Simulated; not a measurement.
# B$_{3}$N$_{2}$: geometry relaxation (part 2 of 2)

The same run, continued: B$_{3}$N$_{2}$ (5 atoms in the cell); DFT PBE, scalar-relativistic, plane waves, PAW, no spin polarisation; cutoff 420 eV, 12×12×6 k-mesh, Gaussian smearing of 0.1 eV. The structure was made by a generator, so it may or may not be a known phase.

Geometry of the input (Å; fractional positions):
```
3.3332  0.0000  0.0000
-1.6666  2.8867  0.0000
0.0000  0.0000  8.4460
B  0.5000  0.0000  0.0000
B  0.0000  0.5000  0.0000
B  0.5000  0.5000  0.0000
N  0.0000  0.0000  0.4348
N  0.0000  0.0000  0.5652
```

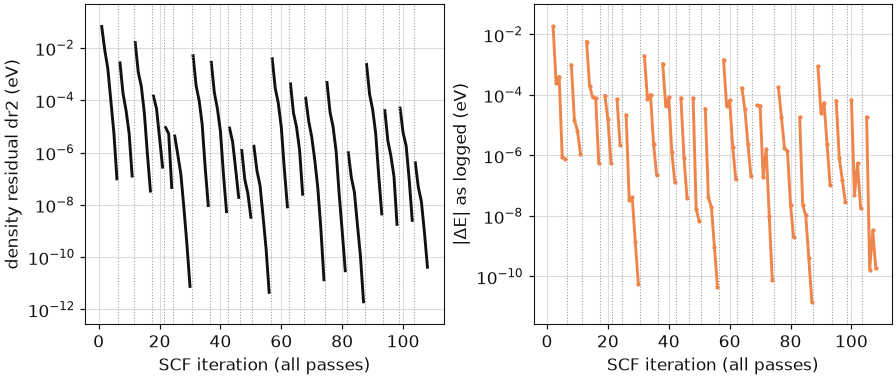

Fig. 1: Convergence of the self-consistent field: density residual dr2 and size of the energy change against the SCF iteration. The dotted lines part the SCF passes of the relaxation: geometry steps, rejected trials and re-solves on a re-selected basis. The 20 passes take 3 to 7 iterations each, 108 in all.

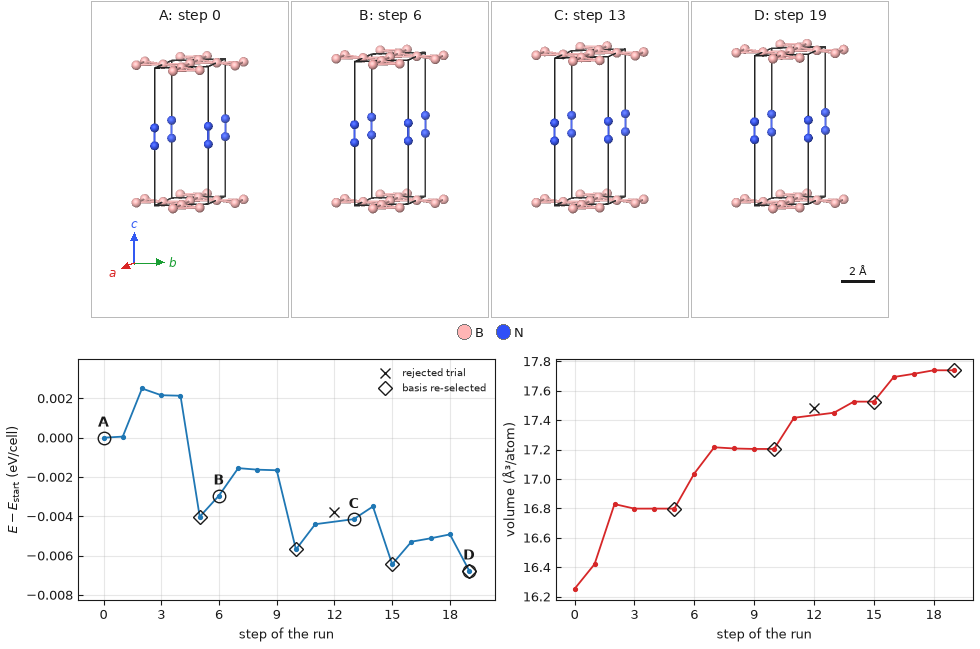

Fig. 2: Frames of the relaxation (ball-and-stick view of the cell of the calculation, with bonded neighbours outside it, seen slightly off an axis) above the curves, on which the letters mark them (the first geometry is step 0 here and step 1 in the log).

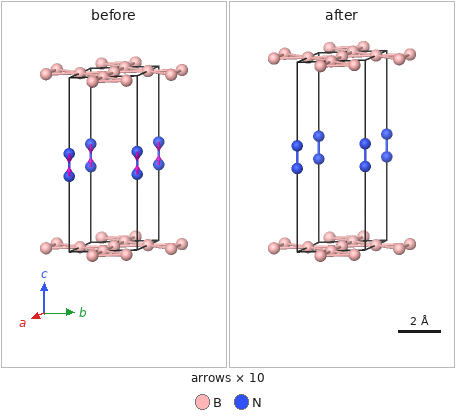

Fig. 3: Before (left) and after (right) the relaxation, at one scale (ball-and-stick view of the cell of the calculation, with bonded neighbours outside it, seen slightly off an axis). The pink arrows give the displacements (without the part carried along by the change of the cell), magnified 10 times. After 15 geometry steps the energy has fallen by 4.9 meV per cell of the calculation. Largest force component: 0.023 eV/Å at the start, 0.0046 eV/Å at the end. The pressure goes from 0.21 to 0.01 GPa. The line search rejected the trial step at point 12 (counted from 0) and went back. The basis was re-selected 3 times at an unchanged geometry, which shifts the energy a little without any move. The largest moves relative to the cell, 0.049 Å, are those of N4 and N5. B stays in place. The volume changes by +9.1 %, with a = b 3.333 → 3.336 Å (+0.1 %), c 8.446 → 9.202 Å (+8.9 %). The space group stays P6/mmm (No. 191). The energy change given includes the shifts at the re-selections in mid-walk, which come without any move. A last SCF at the same geometry on a re-selected plane-wave basis shifts the energy by −1.8 meV per cell of the calculation. (Atoms are counted from 1 in the order of the input.)

```
basis re-selected at this cell: Δ(F+E_penalty+E_count) = -1.841e-3 eV, ΔP = +0.005 GPa vs the last step (what re-selecting the basis moved, of the pressure what is left beyond the Pulay correction that the steps carried, after the strain that the cell walked since its last selection, with what the two solves' SCF thresholds leave and, on support functions, any second-order correction that the steps lacked; it is no measure of the basis error at this ecutwfc). This SCF's stress stands 4.38e-2 GPa from its target on what of the cell is left free (relax.cell.stress_tol is 5.00e-2 GPa) and its largest allowed force component is 4.58e-3 eV/Å (relax.f_tol is 1.00e-2 eV/Å): within both
SCF converged after 5 iterations
Free energy (F): -1232.935272 eV
Harris-Foulkes:  -1232.935272 eV  (|F-HF|=1.61e-11)
Internal energy: -1232.920797 eV  (E = F + TS)
E sigma→0 (E₀):  -1232.928034 eV
Entropy (-TS):   -0.014474 eV (-2.895 meV/atom)
Fermi energy:    0.253798 eV
--- Per-component energies (eV) ---
  E_band       = -139.652761
  E_kinetic    = 392.987954
  E_local      = -1075.446505  (includes V_loc(G=0)·N_el)
  E_nonlocal   = 132.080644
  E_hartree    = 356.659312
  E_xc         = -208.503900
  E_vxc        = -255.829823  (∫ρ·V_xc dr)
  E_paw        = -490.669367  (= ΣΔE_a)
  E_vpaw       = -46.763716  (= ΣTr[D̂ρ^β])
  E_aug_tail   = 0.000169  (compensation charges beyond the density's cutoff)
  E_ewald      = -340.029104
  E_smearing   = -0.014474  (= −TS)
  E_closure    = 0.000000  (closes the sum)
  Σ components = -1232.935272   (vs F -1232.935272, Δ=0.00e0)
--- Forces (eV/Å), atoms counted from 1 ---
  atom   1  B     -0.00000000    -0.00000000     0.00000000
  atom   2  B      0.00000000    -0.00000000     0.00000000
  atom   3  B     -0.00000000    -0.00000000     0.00000000
  atom   4  N     -0.00000000     0.00000000    -0.00457544
  atom   5  N      0.00000000    -0.00000000     0.00457544
  max |Σ_I F_I| component: 8.67e-19 eV/Å
--- Stress (GPa, compression-positive) ---
       -0.012185       0.000000       0.000000
       -0.000000      -0.012185       0.000000
        0.000000       0.000000       0.043782
  P = ⅓ Tr σ = 0.0065 GPa (0.065 kbar)
--- Band table (eV; the first three rows and the last of 76) ---
  k-point 0: bands = ["-22.8100", "-11.7563", "-8.3503", "-5.7988", "-5.5679", "-5.5679", "-5.1958", "-3.3685", "0.0455", "0.0455", "4.2959", "4.2959", "5.8362", "6.4688", "6.4688"]
  k-point 1: bands = ["-22.8101", "-11.7564", "-8.3492", "-5.7989", "-5.5679", "-5.5679", "-5.2027", "-3.3603", "0.0455", "0.0455", "4.2954", "4.2954", "5.7843", "6.4688", "6.4688"]
  k-point 2: bands = ["-22.8101", "-11.7566", "-8.3469", "-5.7989", "-5.5679", "-5.5679", "-5.2159", "-3.3437", "0.0455", "0.0455", "4.2955", "4.2955", "5.6868", "6.4689", "6.4689"]
  k-point 75: bands = ["-22.6450", "-8.6529", "-8.6529", "-7.8599", "-6.4319", "-6.4319", "-5.2870", "-4.5057", "1.0868", "1.0868", "3.1227", "3.1227", "3.9219", "3.9219", "5.6086"]
--- Relaxed structure (16 steps of the walk, 15 accepted, 4 SCFs on fresh bases) ---
  F+E_penalty+E_count = -1232.93527166 eV   max|allowed force component| = 4.575e-3 eV/Å   (the final SCF, on the basis selected at the relaxed cell)
  cell:  # Å, volume = 88.6952 Å³
    - [3.3361559064523387, 6.0888526517689976e-33, -5.574092178230677e-18]
    - [-1.6680779532261694, 2.889195765973227, 2.78704608911535e-18]
    - [-1.4124099216753245e-17, 3.3297763615371053e-32, 9.20188408747291]
  atoms:
    - { symbol: B, position: [0.49999999999999994, 4.188140462332772e-35, -1.0558325332246242e-19] }
    - { symbol: B, position: [1.941364482195699e-37, 0.49999999999999994, -1.0558325332246235e-19] }
    - { symbol: B, position: [0.49999999999999994, 0.49999999999999994, -1.0558325332246239e-19] }
    - { symbol: N, position: [-2.510887559876583e-19, 5.330171047643439e-34, 0.44012493000436065] }
    - { symbol: N, position: [2.5108875598765867e-19, -6.5123368931407285e-34, 0.5598750699956393] }
```

Trajectory as extended XYZ (Å, eV, eV/Å), 16 of the 20 frames kept, from step=1 to step=20
```
5
Lattice="3.3332 0.0000 0.0000 -1.6666 2.8867 0.0000 0.0000 0.0000 8.4460" Properties=species:S:1:pos:R:3:forces:R:3 step=1 energy=-1232.92851 pressure_GPa=0.21
B     1.6666    0.0000    0.0000    0.0000   0.0000   0.0000
B    -0.8333    1.4433    0.0000    0.0000   0.0000   0.0000
B     0.8333    1.4433    0.0000    0.0000   0.0000   0.0000
N     0.0000    0.0000    3.6721    0.0000   0.0000  -0.0230
N     0.0000    0.0000    4.7739    0.0000   0.0000   0.0230
5
Lattice="3.3340 0.0000 0.0000 -1.6670 2.8873 0.0000 0.0000 0.0000 8.5292" Properties=species:S:1:pos:R:3:forces:R:3 step=2 energy=-1232.92846 pressure_GPa=0.13
B     1.6670    0.0000    0.0000    0.0000   0.0000   0.0000
B    -0.8335    1.4437    0.0000    0.0000   0.0000   0.0000
B     0.8335    1.4437    0.0000    0.0000   0.0000   0.0000
N     0.0000    0.0000    3.7136    0.0000   0.0000  -0.0071
N     0.0000    0.0000    4.8156    0.0000   0.0000   0.0071
5
Lattice="3.3347 0.0000 0.0000 -1.6673 2.8879 0.0000 0.0000 0.0000 8.7215" Properties=species:S:1:pos:R:3:forces:R:3 step=4 energy=-1232.92635 pressure_GPa=-0.07
B     1.6673    0.0000    0.0000    0.0000   0.0000   0.0000
B    -0.8337    1.4440    0.0000    0.0000   0.0000   0.0000
B     0.8337    1.4440    0.0000    0.0000   0.0000   0.0000
N     0.0000    0.0000    3.8095    0.0000   0.0000   0.0861
N     0.0000    0.0000    4.9120    0.0000   0.0000  -0.0861
5
Lattice="3.3346 0.0000 0.0000 -1.6673 2.8878 0.0000 0.0000 0.0000 8.7223" Properties=species:S:1:pos:R:3:forces:R:3 step=5 energy=-1232.92638 pressure_GPa=-0.01
B     1.6673    0.0000    0.0000    0.0000   0.0000   0.0000
B    -0.8336    1.4439    0.0000    0.0000   0.0000   0.0000
B     0.8336    1.4439    0.0000    0.0000   0.0000   0.0000
N     0.0000    0.0000    3.8102    0.0000   0.0000   0.0020
N     0.0000    0.0000    4.9121    0.0000   0.0000  -0.0020
5
Lattice="3.3346 0.0000 0.0000 -1.6673 2.8878 0.0000 0.0000 0.0000 8.7223" Properties=species:S:1:pos:R:3:forces:R:3 step=6 energy=-1232.93253 pressure_GPa=0.11
B     1.6673    0.0000    0.0000    0.0000   0.0000   0.0000
B    -0.8336    1.4439    0.0000    0.0000   0.0000   0.0000
B     0.8336    1.4439    0.0000    0.0000   0.0000   0.0000
N     0.0000    0.0000    3.8102    0.0000   0.0000  -0.0073
N     0.0000    0.0000    4.9121    0.0000   0.0000   0.0073
5
Lattice="3.3352 0.0000 0.0000 -1.6676 2.8884 0.0000 0.0000 0.0000 8.8425" Properties=species:S:1:pos:R:3:forces:R:3 step=7 energy=-1232.93146 pressure_GPa=0.07
B     1.6676    0.0000    0.0000    0.0000   0.0000   0.0000
B    -0.8338    1.4442    0.0000    0.0000   0.0000   0.0000
B     0.8338    1.4442    0.0000    0.0000   0.0000   0.0000
N     0.0000    0.0000    3.8704    0.0000   0.0000  -0.0368
N     0.0000    0.0000    4.9721    0.0000   0.0000   0.0368
5
Lattice="3.3359 0.0000 0.0000 -1.6679 2.8889 0.0000 0.0000 0.0000 8.9276" Properties=species:S:1:pos:R:3:forces:R:3 step=9 energy=-1232.93014 pressure_GPa=-0.01
B     1.6679    0.0000    0.0000    0.0000   0.0000   0.0000
B    -0.8340    1.4445    0.0000    0.0000   0.0000   0.0000
B     0.8340    1.4445    0.0000    0.0000   0.0000   0.0000
N     0.0000    0.0000    3.9128    0.0000   0.0000   0.0101
N     0.0000    0.0000    5.0148    0.0000   0.0000  -0.0101
5
Lattice="3.3358 0.0000 0.0000 -1.6679 2.8889 0.0000 0.0000 0.0000 8.9261" Properties=species:S:1:pos:R:3:forces:R:3 step=10 energy=-1232.93017 pressure_GPa=0.00
B     1.6679    0.0000    0.0000    0.0000   0.0000   0.0000
B    -0.8340    1.4445    0.0000    0.0000   0.0000   0.0000
B     0.8340    1.4445    0.0000    0.0000   0.0000   0.0000
N     0.0000    0.0000    3.9121    0.0000   0.0000   0.0000
N     0.0000    0.0000    5.0140    0.0000   0.0000   0.0000
5
Lattice="3.3358 0.0000 0.0000 -1.6679 2.8889 0.0000 0.0000 0.0000 8.9261" Properties=species:S:1:pos:R:3:forces:R:3 step=11 energy=-1232.93420 pressure_GPa=0.04
B     1.6679    0.0000    0.0000    0.0000   0.0000   0.0000
B    -0.8340    1.4445    0.0000    0.0000   0.0000   0.0000
B     0.8340    1.4445    0.0000    0.0000   0.0000   0.0000
N     0.0000    0.0000    3.9121    0.0000   0.0000  -0.0058
N     0.0000    0.0000    5.0140    0.0000   0.0000   0.0058
5
Lattice="3.3362 0.0000 0.0000 -1.6681 2.8892 0.0000 0.0000 0.0000 9.0342" Properties=species:S:1:pos:R:3:forces:R:3 step=12 energy=-1232.93291 pressure_GPa=0.03
B     1.6681    0.0000    0.0000    0.0000   0.0000   0.0000
B    -0.8340    1.4446    0.0000    0.0000   0.0000   0.0000
B     0.8340    1.4446    0.0000    0.0000   0.0000   0.0000
N     0.0000    0.0000    3.9662    0.0000   0.0000  -0.0328
N     0.0000    0.0000    5.0680    0.0000   0.0000   0.0328
5
Lattice="3.3361 0.0000 0.0000 -1.6681 2.8892 0.0000 0.0000 0.0000 9.0524" Properties=species:S:1:pos:R:3:forces:R:3 step=14 energy=-1232.93266 pressure_GPa=0.01
B     1.6681    0.0000    0.0000    0.0000   0.0000   0.0000
B    -0.8340    1.4446    0.0000    0.0000   0.0000   0.0000
B     0.8340    1.4446    0.0000    0.0000   0.0000   0.0000
N     0.0000    0.0000    3.9752    0.0000   0.0000  -0.0010
N     0.0000    0.0000    5.0772    0.0000   0.0000   0.0010
5
Lattice="3.3362 0.0000 0.0000 -1.6681 2.8892 0.0000 0.0000 0.0000 9.0912" Properties=species:S:1:pos:R:3:forces:R:3 step=15 energy=-1232.93201 pressure_GPa=0.01
B     1.6681    0.0000    0.0000    0.0000   0.0000   0.0000
B    -0.8340    1.4446    0.0000    0.0000   0.0000   0.0000
B     0.8340    1.4446    0.0000    0.0000   0.0000   0.0000
N     0.0000    0.0000    3.9947    0.0000   0.0000  -0.0082
N     0.0000    0.0000    5.0966    0.0000   0.0000   0.0082
5
Lattice="3.3362 0.0000 0.0000 -1.6681 2.8892 0.0000 0.0000 0.0000 9.0912" Properties=species:S:1:pos:R:3:forces:R:3 step=16 energy=-1232.93495 pressure_GPa=0.02
B     1.6681    0.0000    0.0000    0.0000   0.0000   0.0000
B    -0.8340    1.4446    0.0000    0.0000   0.0000   0.0000
B     0.8340    1.4446    0.0000    0.0000   0.0000   0.0000
N     0.0000    0.0000    3.9947    0.0000   0.0000  -0.0126
N     0.0000    0.0000    5.0966    0.0000   0.0000   0.0126
5
Lattice="3.3362 0.0000 0.0000 -1.6681 2.8892 0.0000 0.0000 0.0000 9.1781" Properties=species:S:1:pos:R:3:forces:R:3 step=17 energy=-1232.93380 pressure_GPa=0.02
B     1.6681    0.0000    0.0000    0.0000   0.0000   0.0000
B    -0.8340    1.4446    0.0000    0.0000   0.0000   0.0000
B     0.8340    1.4446    0.0000    0.0000   0.0000   0.0000
N     0.0000    0.0000    4.0382    0.0000   0.0000  -0.0192
N     0.0000    0.0000    5.1400    0.0000   0.0000   0.0192
5
Lattice="3.3362 0.0000 0.0000 -1.6681 2.8892 0.0000 0.0000 0.0000 9.2019" Properties=species:S:1:pos:R:3:forces:R:3 step=19 energy=-1232.93343 pressure_GPa=0.00
B     1.6681    0.0000    0.0000    0.0000   0.0000   0.0000
B    -0.8340    1.4446    0.0000    0.0000   0.0000   0.0000
B     0.8340    1.4446    0.0000    0.0000   0.0000   0.0000
N     0.0000    0.0000    4.0500    0.0000   0.0000  -0.0016
N     0.0000    0.0000    5.1519    0.0000   0.0000   0.0016
5
Lattice="3.3362 0.0000 0.0000 -1.6681 2.8892 0.0000 0.0000 0.0000 9.2019" Properties=species:S:1:pos:R:3:forces:R:3 step=20 energy=-1232.93527 pressure_GPa=0.01
B     1.6681    0.0000    0.0000    0.0000   0.0000   0.0000
B    -0.8340    1.4446    0.0000    0.0000   0.0000   0.0000
B     0.8340    1.4446    0.0000    0.0000   0.0000   0.0000
N     0.0000    0.0000    4.0500    0.0000   0.0000  -0.0046
N     0.0000    0.0000    5.1519    0.0000   0.0000   0.0046
```

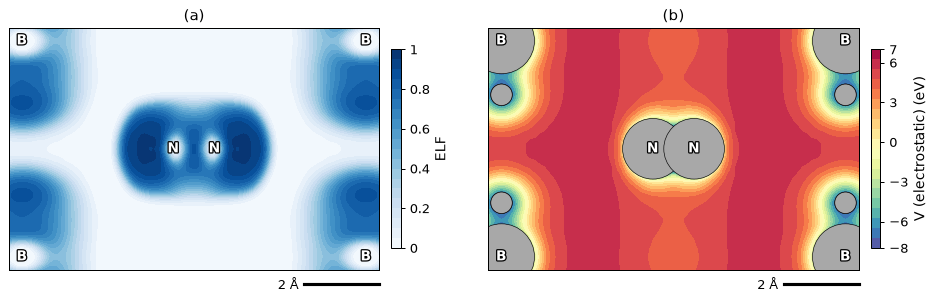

Fig. 4: (a) ELF; (b) electrostatic potential energy of an electron on the (110) plane of the conventional cell. Grey discs, where drawn, cover atomic cores. Atoms in the plane: B and N. N–N (1.10 Å): the ELF peaks at about 0.85 between the atoms (inside overlapping PAW spheres, so only a guide) (a double or triple bond). Outside the cores the potential energy rises away from the atoms and is highest about 1.7 Å from the nearest atoms; outside the discs it spans about 14 eV, and its zero is arbitrary. The fields are those of the smooth PAW valence density.

Results in brief

```tsv
quantity	value
outcome	converged
space group (tolerance 0.01 Å)	P6/mmm (191)
electrons treated	19
free energy	−1232.9353 eV
Fermi energy	0.254 eV
gap on the k-point mesh	none (metallic)
pressure	0.01 GPa
final volume	88.70 Å³
largest force (length of the vector) at the end	0.005 eV/Å
final cell	a = 3.336 Å, b = 3.336 Å, c = 9.202 Å, α = 90.00°, β = 90.00°, γ = 120.00°
hardware	1 thread of Intel Xeon @ 2.50GHz (Skylake/Cascade Lake), 189 GiB of memory available, shared host
wall time	4.4 min
peak memory	0.42 GiB
```

Remarks

The cell holds an odd number of electrons but the run has no spin polarisation.
